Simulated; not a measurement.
## Electronic structure of NaCl in real space

The calculation's input:

```
crystal:
  lattice:
    - [2.0584394092, -3.3349154024, 0.0]
    - [2.0584394092, 3.3349154024, 0.0]
    - [0.0, 0.0, 6.8047133728]
  atoms:
    - { symbol: Na, position: [0.5, 0.5, 0.5] }
    - { symbol: Na, position: [0.5, 0.5, 0.0] }
    - { symbol: Cl, position: [0.8365559145, 0.1634440855, 0.25] }
    - { symbol: Cl, position: [0.1634440855, 0.8365559145, 0.75] }
basis:
  ecutwfc: 420
kpoints:
  mp_grid: { grid: [6, 6, 4] }
hamiltonian:
  xc: pbe
scf:
  occupations: { method: gaussian, width: 0.02 }
output:
  forces: true
  stress: true
  eigenvalues: true
  write_density: true
  write_potential: true
  elf: true
  volumetric_format: npy
relax:
  adjacent_minimum: "off"
  f_tol: 0.01
  max_steps: 80
  cell: { stress_tol: 0.05 }
```

Command:

```sh
dft run input.yaml --threads 1 --pin off --max-ram 2048MiB --backend cpu --events-out ev --progress --plain --runs-dir out
```

Below, planes, directions and counts refer to the conventional cell (a = 3.95 Å, b = 3.96 Å, c = 6.84 Å, α = 90.00°, β = 90.00°, γ = 119.99°).

The fields are those of the relaxed geometry.

Space group P6₃/mmc; a structure generated by program, which may or may not match a known phase; changed on purpose from its base cell (the structure that the rattled cell fell into).

Method: DFT PBE, scalar-relativistic, plane waves, PAW.

In a PAW calculation such maps are meaningful between the atoms, not at the nuclei.

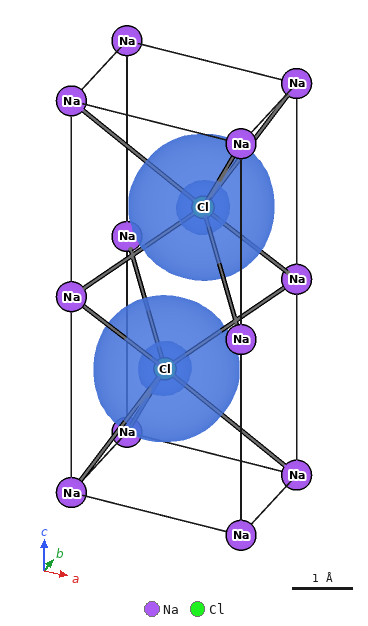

Figure 1. Isosurface of the electron localisation function at 0.75 (blue), seen slightly off an axis. Only the valence region is drawn (cores and ρ < 0.01 e/Å³ removed). Sticks mark near contacts.

Q: Identify the bonds, lone pairs and shells in this picture.

A: The surface consists of two regions wrapped around Cl (the valence shell of each), counted in one cell of 4 atoms. Any copies at cell faces, edges or corners count once. Profiles from the grid: Na–Cl (2.85 Å): the ELF peaks at about 0.90 in the valence shell of Cl, 0.8 Å from its nucleus, and falls to about 0 next to Na; an ionic contact with no shared pair.

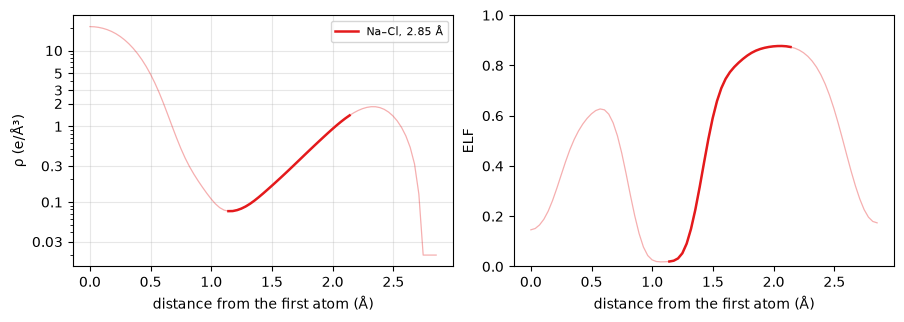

Figure 2. Valence pseudo-density and electron localisation function along straight lines between neighbouring atoms. Thin, pale parts lie inside the atomic spheres.

Q: What can be read from the curves?

A: Na–Cl (2.85 Å): ρ is about 0.13 e/Å³ halfway; the ELF peaks at about 0.90 in the valence shell of Cl, 0.8 Å from its nucleus, and falls to about 0 next to Na; a largely ionic contact.

Q: Does the calculation make it a metal, or give it a gap?

A: It is gapped, with a Kohn–Sham gap of 4.9 eV on the k-point mesh, an upper bound to the gap of this method.

Cost: the PBE cell relaxation behind this (4 atoms in its input) took 13 s of wall time on one thread of Intel Xeon Platinum 8488C (Sapphire Rapids), with a peak memory of 0.52 GiB. The host was shared with other jobs. The program was a development build.
